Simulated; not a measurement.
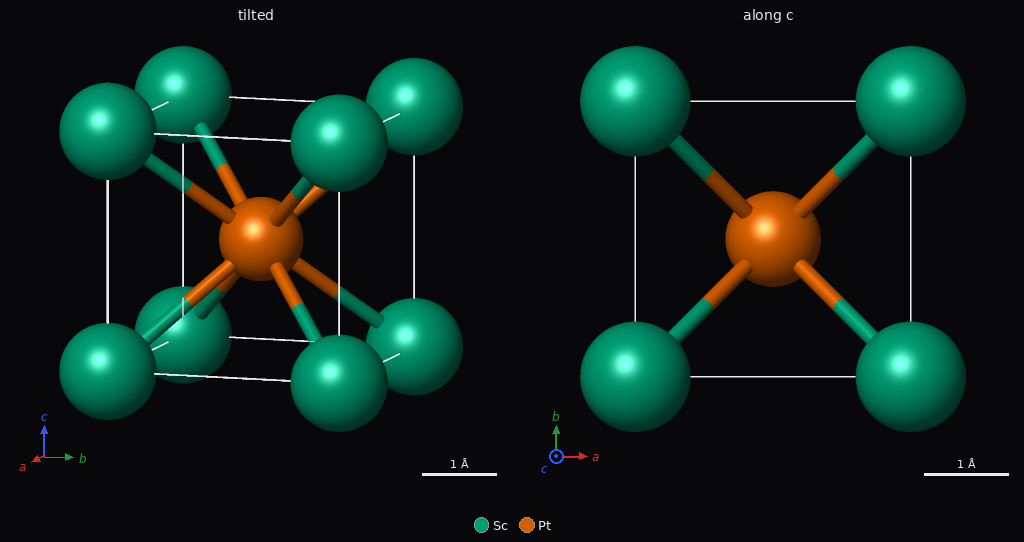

Figure: ball-and-stick view slightly off an axis and along the c axis. The edges of the conventional unit cell are marked.

ScPt, caesium chloride (CsCl, B2) type, space group Pm-3m (No. 221), a = 3.305 Å, b = 3.305 Å, c = 3.305 Å, α = 90.00°, β = 90.00°, γ = 90.00°. The cell started as a structure type known for this compound. Earlier steps of the study, as a rule a relaxation of our own, may have changed the cell and positions, so they can lie some per cent off the listed ones. A calculation with the program used it as input.

This one geometry was computed with an electronic-structure code (DFT, plane waves, PAW) at five levels of theory: PBE with spin-orbit coupling, LDA, PBE, r2SCAN and PBEsol.

Question: Which level gives the highest pressure at this volume, and what does that say about its equilibrium volume?

Answer: Highest: PBE with spin-orbit coupling (-0.3 GPa) and PBE (0.0 GPa), which points to the largest equilibrium volume. Lowest, with the smallest volume: LDA (-9.5 GPa). Levels within 0.5 GPa of each other can't be told apart.

Question: How does the band gap change with the level of theory?

Answer: All levels give a metal.

Question: Collect the results in a table.

Answer:
| level | cutoff (eV) | k-mesh of the run's cell | gap (eV) | pressure (GPa) |
| --- | --- | --- | --- | --- |
| PBE with spin-orbit coupling | 420 | 10×10×10 | metal | -0.3 |
| LDA | 420 | 10×10×10 | metal | -9.5 |
| PBE | 420 | 10×10×10 | metal | 0.0 |
| r2SCAN | 500 | 10×10×10 | metal | -2.5 |
| PBEsol | 420 | 10×10×10 | metal | -5.5 |

Gaps are taken on the k-mesh, the band path or extra points of each run.

Wall times with 2 atoms in the input: PBE single point, 0.85 s; LDA single point, 1.1 s; PBEsol single point, 1.1 s; r2SCAN single point, 3.8 s; PBE single point with spin-orbit coupling, 7.8 s. They ran on 2 threads of Arm Neoverse V2. Launch command: `dft run input.yaml --threads 2 --pin off --max-ram 2662MiB --backend cpu --events-out ev --progress --plain --runs-dir out`. This isn't a like-for-like benchmark. The hosts were shared, so the times are rough. The program was a development build.
